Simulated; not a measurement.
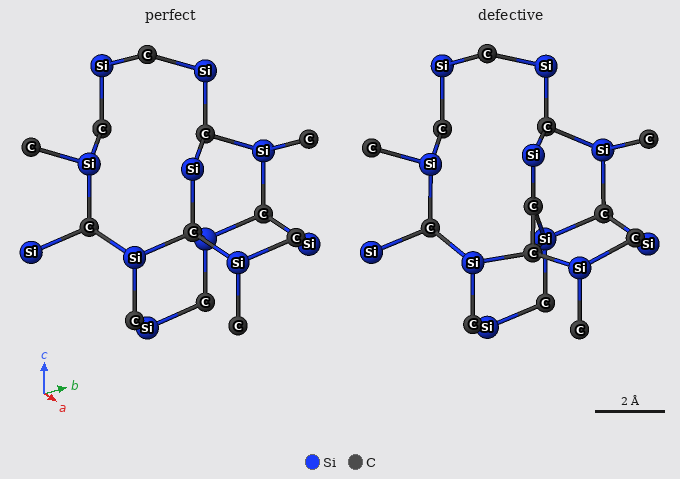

Left: perfect SiC. Right: the same region with one point defect, after relaxing the atoms in a supercell of 96 sites. Style: ball-and-stick. Shown: the atoms within 4.6 Å of one point, in a slice 3.4 Å thick across the line of sight, slightly off an axis.

Computed with an electronic-structure code, DFT, PBEsol, PAW, plane waves. Set-up: plane-wave cutoff 420 eV; k-point mesh 1 × 1 × 1; mesh shifted by (0.25, 0.25, 0.25); collinear spin. Fermi-Dirac smearing of 0.01 eV. A uniform background neutralises the charged cell. The axes drawn are those of the host's conventional cell.

What kind of defect was made?

An extra carbon atom is put between the host's atoms (an interstitial).

The charge state of the cell is −1.

How does the lattice respond?

The C atom starts at a place that has, in the undisturbed host, about 6 C at 2.01 to 2.38 Å, 6 Si at 2.01 to 2.37 Å around it and ends with 1 C at 1.40 Å. Of the host's atoms, a carbon atom moves furthest from its site, by 0.60 Å. The C atom itself moves about 1.51 Å from where it was put, the exact value depending on how a shift of the host is counted. The cell's net moment is 1.00 μB.

Limits of the set-up: the cell is charged, on a uniform background, and energies carry no finite-size correction.

Timing: the PBEsol relaxation behind this (97 atoms in its input) took 31 s of wall time on one NVIDIA GB300 GPU, with 8 threads of Arm Neoverse V2. The command was `dft run in.yaml --threads 8 --pin off --max-ram 118750MiB --runs-dir r --events-out ev --progress --plain --backend cuda --devices 0,`. The machine was shared, so the time is rough. The program was a development build.
